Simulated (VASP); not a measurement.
Molecular dynamics of AlGaAs₂ (part 2 of 4)

AlGaAs₂ (R3m, 4 atoms in the cell); Kohn-Sham DFT of a periodic cell, PBEsol, VASP PAW PBE potentials, recommended, no spin polarisation (VASP 6.6.1); cutoff 520 eV, 4×4×4 k-mesh, fermi-dirac of 0.112 eV. The structure was built on a prototype by a generator; it need not be a known phase. It belongs to a series of runs on one base structure; here: nve at 1300 K.

Geometry of the input (Å; fractional positions):
```
2.0067  1.1586  6.5457
-2.0067  1.1586  6.5457
0.0000  -2.3171  6.5457
Al 1.0003  0.0003  0.0003
Ga 0.4998  0.4998  0.4998
As 0.3747  0.3747  0.3747
As 0.8751  0.8751  0.8751
```

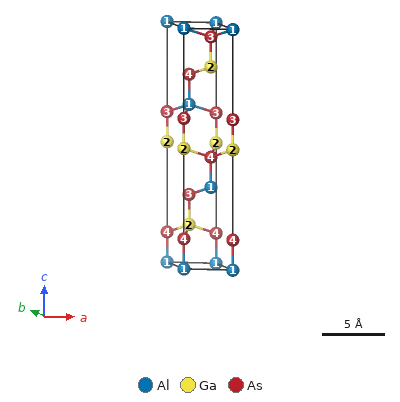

**Figure 1.** The input geometry (ball-and-stick view of the cell 3 times as large as that of the calculation, set on its symmetry axes, seen slightly off an axis; atoms are numbered from 1 in the order of the input). An atom can appear more than once, as a periodic image.

OSZICAR, continued:
```
RMM:   4    -0.186238203649E+02   -0.61248E-06   -0.66788E-06   928   0.249E-02
     30 T=   359. E= -.18484692E+02 F= -.18623820E+02 E0= -.18617751E+02  EK= 0.13913E+00 SP= 0.00E+00 SK= 0.00E+00
       N       E                     dE             d eps       ncg     rms          rms(c)
DAV:   1    -0.186064462527E+02    0.17373E-01   -0.11659E-02  2290   0.901E-01    0.119E-02
RMM:   2    -0.186064566797E+02   -0.10427E-04   -0.15907E-04  1508   0.850E-02    0.490E-03
RMM:   3    -0.186064581970E+02   -0.15173E-05   -0.29362E-05  1170   0.457E-02    0.184E-03
RMM:   4    -0.186064587938E+02   -0.59687E-06   -0.66013E-06   920   0.240E-02
     31 T=   314. E= -.18484717E+02 F= -.18606459E+02 E0= -.18600067E+02  EK= 0.12174E+00 SP= 0.00E+00 SK= 0.00E+00
       N       E                     dE             d eps       ncg     rms          rms(c)
DAV:   1    -0.185892942365E+02    0.17164E-01   -0.94711E-03  2218   0.764E-01    0.321E-03
RMM:   2    -0.185893034279E+02   -0.91914E-05   -0.94512E-05  1365   0.658E-02    0.411E-03
RMM:   3    -0.185893050440E+02   -0.16161E-05   -0.15909E-05  1027   0.297E-02    0.401E-03
RMM:   4    -0.185893053794E+02   -0.33540E-06   -0.31246E-06   866   0.167E-02
     32 T=   270. E= -.18484721E+02 F= -.18589305E+02 E0= -.18582655E+02  EK= 0.10458E+00 SP= 0.00E+00 SK= 0.00E+00
       N       E                     dE             d eps       ncg     rms          rms(c)
DAV:   1    -0.185724350182E+02    0.16870E-01   -0.74161E-03  2035   0.646E-01    0.746E-03
RMM:   2    -0.185724418716E+02   -0.68534E-05   -0.71477E-05  1374   0.548E-02    0.657E-03
RMM:   3    -0.185724428268E+02   -0.95520E-06   -0.12431E-05   933   0.256E-02    0.447E-03
RMM:   4    -0.185724429440E+02   -0.11719E-06   -0.25348E-06   842   0.155E-02
     33 T=   226. E= -.18484683E+02 F= -.18572443E+02 E0= -.18565596E+02  EK= 0.87760E-01 SP= 0.00E+00 SK= 0.00E+00
       N       E                     dE             d eps       ncg     rms          rms(c)
DAV:   1    -0.185566858958E+02    0.15757E-01   -0.56190E-03  2018   0.516E-01    0.132E-02
RMM:   2    -0.185566880496E+02   -0.21538E-05   -0.41342E-05  1257   0.438E-02    0.759E-03
RMM:   3    -0.185566886720E+02   -0.62241E-06   -0.82230E-06   921   0.230E-02    0.284E-03
RMM:   4    -0.185566888556E+02   -0.18365E-06   -0.16123E-06   855   0.119E-02
     34 T=   186. E= -.18484592E+02 F= -.18556689E+02 E0= -.18549707E+02  EK= 0.72097E-01 SP= 0.00E+00 SK= 0.00E+00
       N       E                     dE             d eps       ncg     rms          rms(c)
DAV:   1    -0.185436537969E+02    0.13035E-01   -0.41446E-03  1920   0.436E-01    0.870E-03
RMM:   2    -0.185436579492E+02   -0.41524E-05   -0.44134E-05  1316   0.402E-02    0.309E-03
RMM:   3    -0.185436581731E+02   -0.22387E-06   -0.48743E-06   907   0.178E-02    0.141E-03
RMM:   4    -0.185436581883E+02   -0.15197E-07   -0.11520E-06   831   0.115E-02
     35 T=   153. E= -.18484456E+02 F= -.18543658E+02 E0= -.18536608E+02  EK= 0.59202E-01 SP= 0.00E+00 SK= 0.00E+00
       N       E                     dE             d eps       ncg     rms          rms(c)
DAV:   1    -0.185356466626E+02    0.80115E-02   -0.32362E-03  1682   0.435E-01    0.682E-03
RMM:   2    -0.185356511952E+02   -0.45326E-05   -0.47186E-05  1350   0.461E-02    0.155E-03
RMM:   3    -0.185356516458E+02   -0.45055E-06   -0.63442E-06   894   0.238E-02    0.194E-03
RMM:   4    -0.185356517636E+02   -0.11787E-06   -0.16444E-06   840   0.136E-02
     36 T=   132. E= -.18484300E+02 F= -.18535652E+02 E0= -.18528611E+02  EK= 0.51352E-01 SP= 0.00E+00 SK= 0.00E+00
       N       E                     dE             d eps       ncg     rms          rms(c)
DAV:   1    -0.185353113841E+02    0.34026E-03   -0.30585E-03  1791   0.509E-01    0.663E-03
RMM:   2    -0.185353167819E+02   -0.53978E-05   -0.56200E-05  1412   0.533E-02    0.279E-03
RMM:   3    -0.185353172676E+02   -0.48576E-06   -0.75355E-06   920   0.248E-02    0.315E-03
RMM:   4    -0.185353174084E+02   -0.14080E-06   -0.18848E-06   839   0.148E-02
     37 T=   132. E= -.18484156E+02 F= -.18535317E+02 E0= -.18528378E+02  EK= 0.51161E-01 SP= 0.00E+00 SK= 0.00E+00
       N       E                     dE             d eps       ncg     rms          rms(c)
DAV:   1    -0.185450872005E+02   -0.97699E-02   -0.37270E-03  2112   0.624E-01    0.769E-03
RMM:   2    -0.185450937675E+02   -0.65670E-05   -0.68510E-05  1439   0.612E-02    0.247E-03
RMM:   3    -0.185450944980E+02   -0.73053E-06   -0.93730E-06   916   0.257E-02    0.248E-03
RMM:   4    -0.185450946700E+02   -0.17196E-06   -0.20874E-06   833   0.154E-02
     38 T=   157. E= -.18484061E+02 F= -.18545095E+02 E0= -.18538368E+02  EK= 0.61034E-01 SP= 0.00E+00 SK= 0.00E+00
       N       E                     dE             d eps       ncg     rms          rms(c)
DAV:   1    -0.185665404424E+02   -0.21446E-01   -0.54613E-03  1890   0.768E-01    0.584E-03
RMM:   2    -0.185665485855E+02   -0.81431E-05   -0.85201E-05  1364   0.671E-02    0.224E-03
RMM:   3    -0.185665497938E+02   -0.12082E-05   -0.14475E-05   958   0.319E-02    0.162E-03
RMM:   4    -0.185665500918E+02   -0.29802E-06   -0.31549E-06   839   0.172E-02
     39 T=   213. E= -.18484052E+02 F= -.18566550E+02 E0= -.18560165E+02  EK= 0.82498E-01 SP= 0.00E+00 SK= 0.00E+00
       N       E                     dE             d eps       ncg     rms          rms(c)
DAV:   1    -0.185997984285E+02   -0.33249E-01   -0.82268E-03  1846   0.929E-01    0.323E-03
RMM:   2    -0.185998087939E+02   -0.10365E-04   -0.10794E-04  1321   0.736E-02    0.254E-03
RMM:   3    -0.185998105099E+02   -0.17161E-05   -0.18556E-05  1060   0.348E-02    0.155E-03
RMM:   4    -0.185998109223E+02   -0.41238E-06   -0.41637E-06   854   0.183E-02
     40 T=   298. E= -.18484158E+02 F= -.18599811E+02 E0= -.18593907E+02  EK= 0.11565E+00 SP= 0.00E+00 SK= 0.00E+00
```

Parts of OUTCAR:
```
EDIFF = 1E-5
   ENCUT = 520
   GGA = PS
   IBRION = 0
   ISIF = 2
   ISMEAR = -1
   ISYM = 0
   LASPH = True
   LREAL = False
   NELM = 100
   NELMIN = 4
   NSW = 40
   POTIM = 3.0
   PREC = Accurate
   TEBEG = 1300.0

 ion  position               nearest neighbor table
   1  0.000  0.000  0.000-   3 2.45   3 2.45   3 2.45   4 2.46
   2  0.500  0.500  0.500-   3 2.46   4 2.46   4 2.46   4 2.46
   3  0.375  0.375  0.375-   1 2.45   1 2.45   1 2.45   2 2.46
   4  0.875  0.875  0.875-   1 2.46   2 2.46   2 2.46   2 2.46

IMPORTANT INFORMATION: All symmetrisations will be switched off!
NOSYMM: (Re-)initialisation of all symmetry stuff for point group C_1.

----------------------------------------------------------------------------------------

                                     Primitive cell

  volume of cell :      91.3077

  direct lattice vectors                    reciprocal lattice vectors
     2.006690483  1.158563291  6.545700600     0.249166478  0.143856333  0.050924012
    -2.006690483  1.158563291  6.545700600    -0.249166478  0.143856333  0.050924012
     0.000000000 -2.317126581  6.545700600     0.000000000 -0.287712666  0.050924012

  length of vectors
     6.943721764  6.943721764  6.943721764     0.292184588  0.292184588  0.292184588

  position of ions in fractional coordinates (direct lattice)
     0.000326283  0.000326283  0.000326283
     0.499828180  0.499828180  0.499828180
     0.374729548  0.374729548  0.374729548
     0.875115988  0.875115988  0.875115988

  ion indices of the primitive-cell ions
   primitive index   ion index
                 1           1
                 2           2
                 3           3
                 4           4

----------------------------------------------------------------------------------------

 KPOINTS: k-points

Automatic generation of k-mesh.
 Grid dimensions read from file:
 generate k-points for:    4    4    4

 Generating k-lattice:

  Cartesian coordinates                     Fractional coordinates (reciprocal lattice)
     0.062291619  0.035964083  0.012731003     0.250000000 -0.000000000  0.000000000
    -0.062291619  0.035964083  0.012731003    -0.000000000  0.250000000  0.000000000
     0.000000000 -0.071928167  0.012731003     0.000000000  0.000000000  0.250000000

  Length of vectors
     0.073046147  0.073046147  0.073046147

  Shift w.r.t. Gamma in fractional coordinates (k-lattice)
     0.000000000  0.000000000  0.000000000

 Subroutine IBZKPT returns following result:
 ===========================================

 Found     36 irreducible k-points:

 Following reciprocal coordinates:
            Coordinates               Weight
  0.000000  0.000000  0.000000      1.000000
  0.250000 -0.000000  0.000000      2.000000
 -0.000000  0.250000  0.000000      2.000000
  0.000000  0.000000  0.250000      2.000000
  0.500000 -0.000000  0.000000      1.000000
 -0.000000  0.500000  0.000000      1.000000
  0.000000  0.000000  0.500000      1.000000
  0.250000  0.250000  0.000000      2.000000
 -0.250000  0.000000 -0.250000      2.000000
  0.000000  0.250000  0.250000      2.000000
  0.500000  0.250000  0.000000      2.000000
  0.500000  0.000000 -0.250000      2.000000
  0.000000  0.500000  0.250000      2.000000
 -0.250000  0.500000  0.000000      2.000000
  0.250000  0.000000  0.500000      2.000000
  0.000000 -0.250000  0.500000      2.000000
 -0.250000  0.250000  0.000000      2.000000
  0.250000  0.000000 -0.250000      2.000000
  0.000000 -0.250000  0.250000      2.000000
  0.500000  0.500000  0.000000      1.000000
  0.500000  0.000000  0.500000      1.000000
  0.000000  0.500000  0.500000      1.000000
  0.250000  0.250000  0.250000      2.000000
  0.500000  0.250000  0.250000      2.000000
 [... further k-points ...]
   k-points           NKPTS =     36   k-points in BZ     NKDIM =     36   number of bands    NBANDS=     21
   number of dos      NEDOS =    301   number of ions     NIONS =      4
   total plane-waves  NPLWV = 157464
   dimension x,y,z NGX =    54 NGY =   54 NGZ =   54
   dimension x,y,z NGXF=   108 NGYF=  108 NGZF=  108
   ions per type =               1   1   2
   NGX,Y,Z   is equivalent  to a cutoff of  12.93, 12.93, 12.93 a.u.
   NGXF,Y,Z  is equivalent  to a cutoff of  25.86, 25.86, 25.86 a.u.
 SYSTEM =  unknown system
   PREC   = accura    normal or accurate (medium, high low for compatibility)
   ISTART =      0    job   : 0-new  1-cont  2-samecut
   ICHARG =      2    charge: 1-file 2-atom 10-const
   ISPIN  =      1    spin polarized calculation?
   LNONCOLLINEAR =      F non collinear calculations
   LSORBIT =      F    spin-orbit coupling
   LASPH  =      T    aspherical Exc in radial PAW
   ENCUT  =  520.0 eV  38.22 Ry    6.18 a.u.  12.91 12.91 12.91*2*pi/ulx,y,z
   NELM   =    100;   NELMIN=  4; NELMDL= -5     # of ELM steps
   EDIFF  = 0.1E-04   stopping-criterion for ELM
   LREAL  =      F    real-space projection
   EDIFFG = 0.1E-03   stopping-criterion for IOM
   NSW    =     40    number of steps for IOM
   IBRION =      0    ionic relax: 0-MD 1-quasi-New 2-CG
   NFREE  =      0    steps in history (QN), initial steepest desc. (CG)
   ISIF   =      2    stress and relaxation
   ISYM   =      0    0-nonsym 1-usesym 2-fastsym
   POTIM  = 3.0000    time-step for ionic-motion
   TEBEG  = 1300.0;   TEEND  =1300.0 temperature during run
   PSTRESS=    0.0 pullay stress
   NELECT =      26.0000    total number of electrons
   NUPDOWN=      -1.0000    fix difference up-down
   EMIN   =  10.00;   EMAX   =-10.00  energy-range for DOS
   EFERMI =   0.00;   METHOD = LEGACY
   ISMEAR =    -1;   SIGMA  =   0.11  broadening in eV -4-tet -1-fermi 0-gaus
   EFERMI_NEDOS =   21; number of points for ismear=-14 and -15
   IALGO  =     68    algorithm
   IMIX   =      4    mixing-type and parameters
     AMIX     =   0.40;   BMIX     =  1.00
     AMIX_MAG =   1.60;   BMIX_MAG =  1.00
  volume/ion in A,a.u.               =      22.83       154.04
  Fermi-wavevector in a.u.,A,eV,Ry     =   1.077036  2.035302 15.782838  1.160006
  Thomas-Fermi vector in A             =   2.212936
   LORBIT       =      0    0 simple, 1 ext, 2 COOP (PROOUT), +10 PAW based schemes
   GGA     = PS    functional components
   LHFCALC =     F    Hartree Fock is set to
   AEXX    =    0.0000 exact exchange contribution
   IVDW    =     0    specifies the selected vdW correction
   LEPSILON=     F    determine dielectric tensor
   LRPA    =     F    only Hartree local field effects (RPA)
 molecular dynamics for ions
 non-spin polarized calculation
 RMM-DIIS sequential band-by-band and
  energy-cutoff  :      520.00
  volume of cell :       91.31
 maximum number of plane-waves:      2478
 NGX is ok and might be reduce to    54
   NGX = 25   NGY = 25   NGZ = 25

--------------------------------------- Ionic step        1  -------------------------------------------

 number of electron      26.0000001 magnetization

 Free energy of the ion-electron system (eV)
  ---------------------------------------------------
  ext. energy  EPLUGINS =         0.00000000
  ---------------------------------------------------
  free energy    TOTEN  =       -18.99183224 eV

  energy without entropy =      -18.98983852  energy(sigma->0) =      -18.99083538

------------------------ aborting loop because EDIFF is reached ----------------------------------------

  FORCE on cell =-STRESS in cart. coord.  units (eV):
  Direction    XX          YY          ZZ          XY          YZ          ZX
  --------------------------------------------------------------------------------------
  -------------------------------------------------------------------------------------
  Total        0.3236406      0.3236475     -0.2212833      0.0000982      0.0000196      0.0000367
  in kB        5.6789245      5.6790446     -3.8828587      0.0017228      0.0003433      0.0006437
  external PRESSURE =       2.4917035 kB  Pullay stress =       0.0000000 kB

 VOLUME and BASIS-vectors are now :
 -----------------------------------------------------------------------------
  energy-cutoff  :      520.00
  volume of cell :       91.31
      direct lattice vectors                 reciprocal lattice vectors
     2.006690483  1.158563291  6.545700600     0.249166478  0.143856333  0.050924012
    -2.006690483  1.158563291  6.545700600    -0.249166478  0.143856333  0.050924012
     0.000000000 -2.317126581  6.545700600     0.000000000 -0.287712666  0.050924012

 POSITION                                       TOTAL-FORCE (eV/Angst)
 -----------------------------------------------------------------------------------
      0.00000      0.00000      0.00641         0.000027      0.000019     -0.011257
      0.00000      0.00000      9.81518         0.000038     -0.000223      0.008050
      0.00000      0.00000      7.35860        -0.000027     -0.000031      0.018058
      0.00000      0.00000     17.18474        -0.000011     -0.000010     -0.014189
 -----------------------------------------------------------------------------------
    total drift:                                0.000027     -0.000245      0.000662

  FREE ENERGIE OF THE ION-ELECTRON SYSTEM (eV)
  ---------------------------------------------------
  free  energy   TOTEN  =       -18.9918322404 eV

  energy  without entropy=      -18.9898385188  energy(sigma->0) =      -18.99083538

  ENERGY OF THE ELECTRON-ION-THERMOSTAT SYSTEM (eV)
  ---------------------------------------------------
% ion-electron   TOTEN  =       -18.991832  see above
  kinetic energy EKIN   =         0.504116
  kin. lattice  EKIN_LAT=         0.000000  (temperature 1300.00 K)
  nose potential ES     =         0.000000
  nose kinetic   EPS    =         0.000000
  ---------------------------------------------------
  total energy   ETOTAL =       -18.487716 eV

--------------------------------------- Ionic step        2  -------------------------------------------

 number of electron      26.0000001 magnetization

------------------------ aborting loop because EDIFF is reached ----------------------------------------

  FORCE on cell =-STRESS in cart. coord.  units (eV):
  Direction    XX          YY          ZZ          XY          YZ          ZX
  --------------------------------------------------------------------------------------
  -------------------------------------------------------------------------------------
  Total        0.0460741      0.8046272     -0.4357661     -0.0510298      0.2737701      0.0332694
  in kB        0.8084621     14.1187996     -7.6463900     -0.8954208      4.8038451      0.5837792
  external PRESSURE =       2.4269572 kB  Pullay stress =       0.0000000 kB

 VOLUME and BASIS-vectors are now :
 -----------------------------------------------------------------------------
  energy-cutoff  :      520.00
  volume of cell :       91.31
      direct lattice vectors                 reciprocal lattice vectors
     2.006690483  1.158563291  6.545700600     0.249166478  0.143856333  0.050924012
    -2.006690483  1.158563291  6.545700600    -0.249166478  0.143856333  0.050924012
     0.000000000 -2.317126581  6.545700600     0.000000000 -0.287712666  0.050924012

 POSITION                                       TOTAL-FORCE (eV/Angst)
 -----------------------------------------------------------------------------------
     -0.00266     -2.30288      6.56238        -0.024720     -0.191062     -0.161032
      0.00662      0.02156      9.82009        -0.056386     -0.412839     -0.075384
     -0.00549     -0.00364      7.35740         0.030269      0.177120      0.082465
      0.00029     -0.02155     17.17768         0.046458      0.411123      0.150037
 -----------------------------------------------------------------------------------
    total drift:                               -0.004379     -0.015659     -0.003913

  FREE ENERGIE OF THE ION-ELECTRON SYSTEM (eV)
  ---------------------------------------------------
  free  energy   TOTEN  =       -18.9798819230 eV

  energy  without entropy=      -18.9777262953  energy(sigma->0) =      -18.97880411
```

Cost: the PBEsol dynamics run behind this (4 atoms in its input) took 30 min on one MPI rank of AMD EPYC 9R45 (Zen 5). Command: `mpirun -np 1 vasp_std > vasp.out`. The host was shared with other jobs.
